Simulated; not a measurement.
System: Se, space group Im-3m (No. 229).

Structure:
```yaml
crystal:
  lattice:
    - [-1.68805, 1.68805, 1.68805]
    - [1.68805, -1.68805, 1.68805]
    - [1.68805, 1.68805, -1.68805]
  atoms:
    - { symbol: Se, position: [0.00000, 0.00000, 0.00000] }
```

Computed with an electronic-structure code: plane-wave DFT, scalar-relativistic PAW made under PBE with cores redone for the functional, no dispersion; the given relaxed cell is scaled uniformly, energy at zero smearing counts from the unscaled cell, pressure at the given Fermi-Dirac smearing is positive in compression. Level: PBEsol, no spin polarisation.

wave cutoff 420 eV; smearing width 0.1 eV; k mesh 15×15×15.

V(given) is 19.24 Å³/atom.

What does the calculation give for the energy change per atom and pressure against V/V(given)? The V/V(given) takes the values 0.88, 0.92, 0.96, 1.00, 1.04, 1.08, 1.12.

A third-order Birch–Murnaghan fit gives V0 = 19.32 Å³/atom, B0 = 83.9 GPa and B′ = 4.4. The energy change per atom is 98.00 meV at V/V(given) 0.88 and 55.19 meV at 1.12; the lowest computed point is at V/V(given) 1.00 (0.00 meV), in a single well. The pressure falls from 14.99 GPa at V/V(given) 0.88 to −7.15 GPa at 1.12, and changes sign near 1.01.

```csv
V/V(given),energy change per atom (meV),pressure (GPa)
0.88,98.00,14.99
0.92,41.44,9.02
0.96,10.48,4.24
1.00,0.00,0.41
1.04,5.97,-2.68
1.08,25.23,-5.16
1.12,55.19,-7.15
```

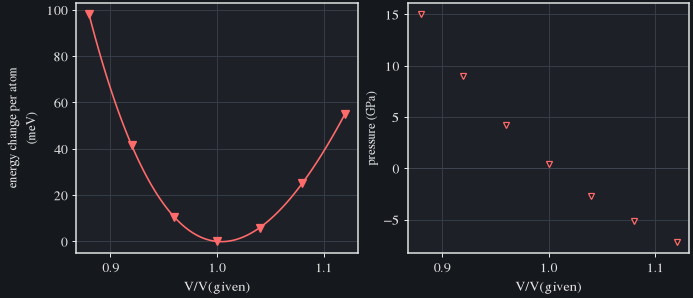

Timing: 7 timed runs behind this (PBEsol equation of state) needed 0.68 to 0.92 s of wall time each (median 0.82 s), on 2 threads (processor not recorded). The program was a development build.
